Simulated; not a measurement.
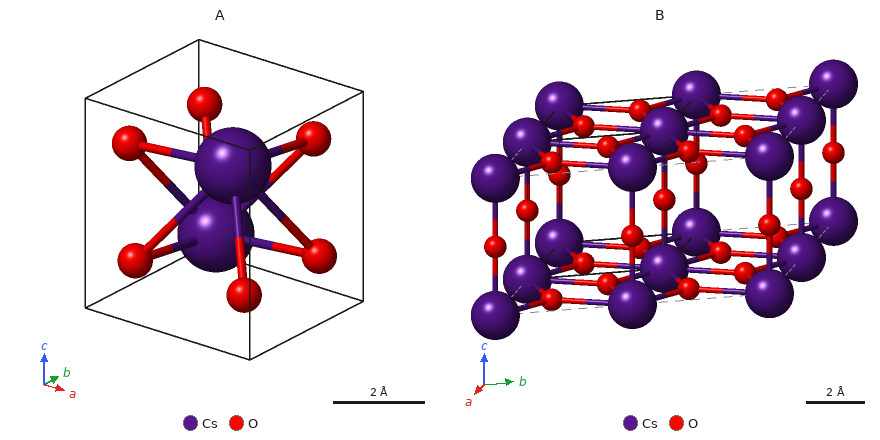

Two structures of CsO$_{3}$, each relaxed to rest (conventional cells in solid outline, small ones repeated, not to one scale). Method: DFT PBE, scalar-relativistic, plane waves, PAW, with collinear spins.

> What structure does each panel show?

A: 8 atoms a cell on a primitive hexagonal lattice, P6_3/mmc. B: 4 atoms a cell on a primitive hexagonal lattice, P6/mmm.

> Which has the lower energy, and by how much?

A is lower, by 537 meV/atom at this level of theory (energies at zero smearing). Volumes: A 19.8, B 26.7 Å³/atom.

One or both may be structure types tried for this composition rather than known phases.

Run times: of two timed runs behind this (PBE cell relaxation), the shorter took 3.6 min of wall time and the longer 3.9 min, on one thread of Intel Xeon 6975P-C (Granite Rapids). Shared hosts; development build.
